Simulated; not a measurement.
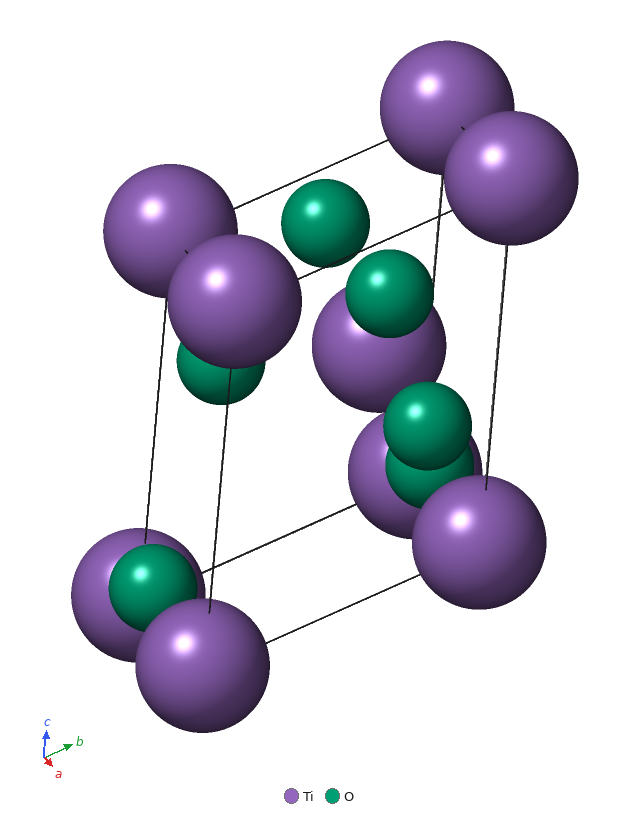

Shown here is a spheres-only view of the crystal, taken slightly off an axis. The parallelepiped is the cell (the run's own, in a reduced setting).

```
CELL_PARAMETERS angstrom
0.00197 -3.74767 -0.00102
3.75517 -0.00197 -0.00237
1.87559 -1.87353 4.70956
ATOMIC_POSITIONS crystal
Ti 0.97900 0.99755 0.01052
Ti 0.25650 0.74670 0.49663
O 0.82924 0.80456 0.36653
O 0.05999 0.55706 0.85821
O 0.42499 0.93229 0.13786
O 0.19573 0.17341 0.63727
```

Results below were computed with DFT, PAW plane waves, r2SCAN; the settings were 500 eV cutoff, k-points about 0.36 Å⁻¹ apart, Methfessel-Paxton smearing of 0.072 eV, collinear spins. The pressure of the cell is 44 GPa.

Q: How are the electrons shared out in a Bader analysis?

A: Ti +2.36 e; O -1.18 e. The transfer is large, as in an ionic solid.

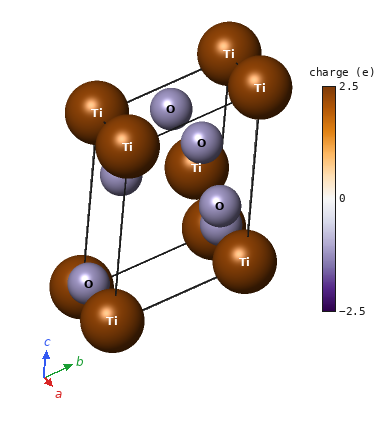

The atoms coloured by those charges.

Where the cell comes from: a known structure type with the cell strained and the atoms shaken on purpose. No relaxation was applied. An electronic-structure calculation with the program was run on it.

At this level of theory the cell isn't at rest (compressed, at 44 GPa and force components up to 9.5 eV/Å), so its distances can differ from those at equilibrium, the more so the softer the solid.

The run behind this (6 atoms in its input) took 5.5 min (wall time) on one thread (processor not recorded). The program was a development build.
